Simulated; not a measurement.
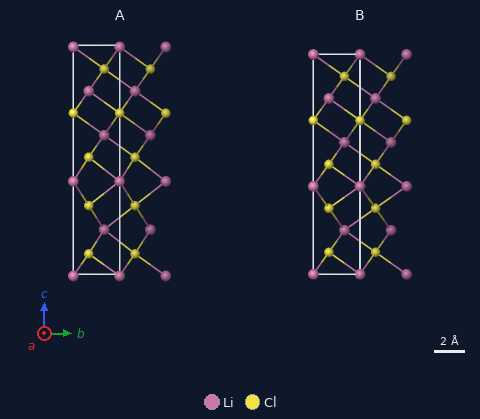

Two geometries of crystalline LiCl (a generated structure, set up in P-3m1), drawn at one scale. One is the start of a relaxation, the other its converged end. The picture is a ball-and-stick view of the cell of the calculation, repeated 1 × 2 × 1 with one cell outlined, seen along the a axis.

Level of theory: DFT PBE, scalar-relativistic, plane waves, PAW. (plane-wave cutoff 420 eV; k-point mesh 9 × 9 × 3; occupations gaussian; smearing width 0.02 eV; no spin polarisation; cell and atoms relaxed; force threshold 0.01 eV/Å; at most 45 steps)

Question: Which of the two is the end point?

Answer: Structure A is the relaxed one. Case: stacking ABABC. The energy falls by 0.233 eV per cell of the calculation in 4 accepted moves (5 points after the start). The largest force component goes from 0.78 to 0.0049 eV/Å. The pressure goes from 1.35 to 0.01 GPa. At 1 point the geometry stayed and the basis and grid were re-selected for the new cell (energy shift of 0.1 meV per cell of the calculation at most each time). The largest moves relative to the cell, 0.17 Å, are those of Cl atoms. By element the largest moves are Cl 0.17 Å, Li 0.11 Å. The volume changes by +2.4 %, with a = b 3.642 → 3.611 Å (−0.8 %), c 14.868 → 15.488 Å (+4.2 %). Near-neighbour distances that change, for instance: Cl–Li 2.575 → 2.649 Å, Cl–Li 2.575 → 2.563 Å. Among the angles between lasting bonds that change: Cl–Li–Cl 70.5° → 76.2°, Li–Cl–Li 90.0° → 86.0°, Li–Cl–Li 90.0° → 94.0°. The space group stays P-3m1 (No. 164). The run took 44 s on 1 thread of Intel(R) Xeon(R) Platinum 8375C CPU @ 2.90GHz (Ice Lake), with other jobs on the host, peak memory 0.52 GiB.
